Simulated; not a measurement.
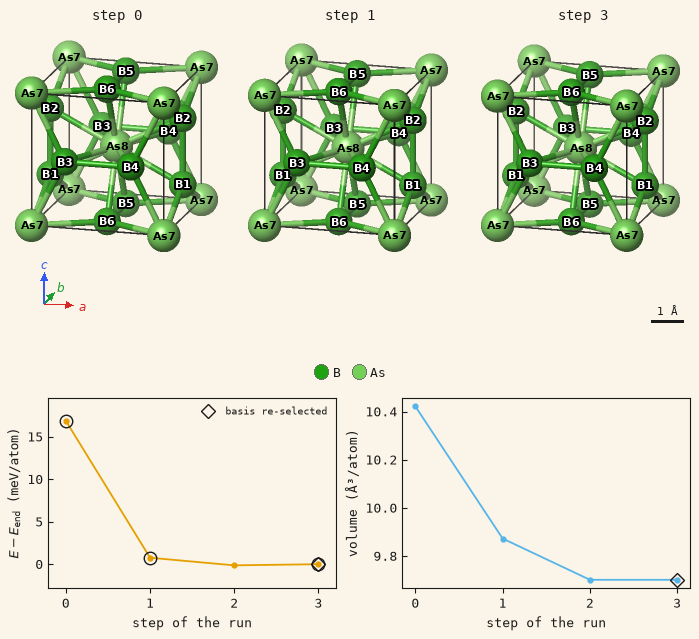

Frames of a relaxation of crystalline B3As (built on the A15_223 type) (coarse preliminary run), marked on the history of the run. The picture is a ball-and-stick view of the cell of the calculation, seen slightly off an axis.

Case: A15 type (Pm-3n, No. 223).

All numbers below come from DFT r2SCAN, scalar-relativistic, plane waves, PAW.

Input
```yaml
crystal:
  lattice:
    - [4.3685917688, 0.0, 0.0]
    - [0.0, 4.3685917688, 0.0]
    - [0.0, 0.0, 4.3685917688]
  atoms:
    - { symbol: B, position: [0.0, 0.5, 0.25] }
    - { symbol: B, position: [0.0, 0.5, 0.75] }
    - { symbol: B, position: [0.25, 0.0, 0.5] }
    - { symbol: B, position: [0.75, 0.0, 0.5] }
    - { symbol: B, position: [0.5, 0.75, 0.0] }
    - { symbol: B, position: [0.5, 0.25, 0.0] }
    - { symbol: As, position: [0.0, 0.0, 0.0] }
    - { symbol: As, position: [0.5, 0.5, 0.5] }
basis:
  ecutwfc: 500
kpoints:
  mp_grid: { grid: [4, 4, 4] }
hamiltonian:
  xc: r2scan
scf:
  occupations: { method: gaussian, width: 0.1 }
  lower_state_search: "off"
output:
  forces: true
  stress: true
  eigenvalues: true
relax:
  adjacent_minimum: "off"
  f_tol: 0.04
  max_steps: 70
  cell: { stress_tol: 0.4 }
```

Launched with:
```bash
dft run input.yaml --threads 1 --pin off --max-ram 2560MiB --backend cpu --events-out ev --progress --plain --runs-dir out
```

Question: What happens along the run?

Answer: After 2 accepted moves (3 points after the start) the energy has fallen by 16.9 meV per atom. All forces vanish by symmetry, so only the cell relaxes. Pressure: −7.20 GPa at the start and 0.21 GPa at the end. The SCF was repeated once at an unchanged geometry on a basis and grid sized afresh for the cell, which shifted the energy by 0.1 meV per atom at most. No atom moves by more than 0.005 Å relative to the cell. Cell: a = b = c 4.369 → 4.266 Å (−2.4 %). Volume −6.9 %. Near-neighbour distances that change, for instance: B1–As7 2.442 → 2.385 Å, B1–B2 2.184 → 2.133 Å. The space group stays Pm-3n (No. 223). Cost: 16 s on 1 thread of Arm Neoverse V2 (shared host), peak memory 0.48 GiB. Energy changes below include the shifts from bases selected anew. From step 0 to 1: volume −5.3 %, energy −16.1 meV per atom. From step 1 to 3: volume −1.7 %, energy −0.8 meV per atom.
